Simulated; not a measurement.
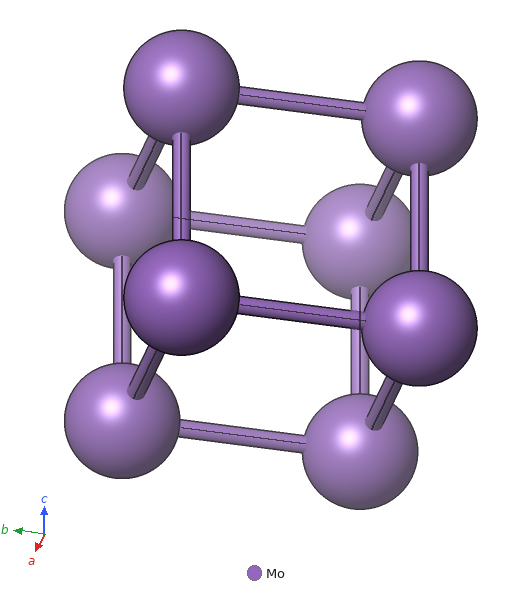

We look at a ball-and-stick model of the crystal from a general direction. One conventional unit cell is framed, with atoms on its boundary repeated. Cell: a = 2.604 Å, b = 2.604 Å, c = 2.604 Å, α = 90.00°, β = 90.00°, γ = 90.00°.

The element is molybdenum. The structure has Pm-3m (No. 221) symmetry and a primitive cubic lattice. Among the common structure types it is simple cubic (α-Po type). The cell holds one atom. Each Mo atom is coordinated by six Mo in an octahedral arrangement at about 2.6 Å. The bonds build a three-dimensional framework.

Origin of the cell: a textbook structure type filled with this element (whether it is the usual form wasn't checked). It is drawn as it came out of a relaxation with DFT PBE, scalar-relativistic, plane waves, PAW.

Time and hardware: the PBE cell relaxation behind this took 8 s on one thread (processor not recorded). The program was a development build.
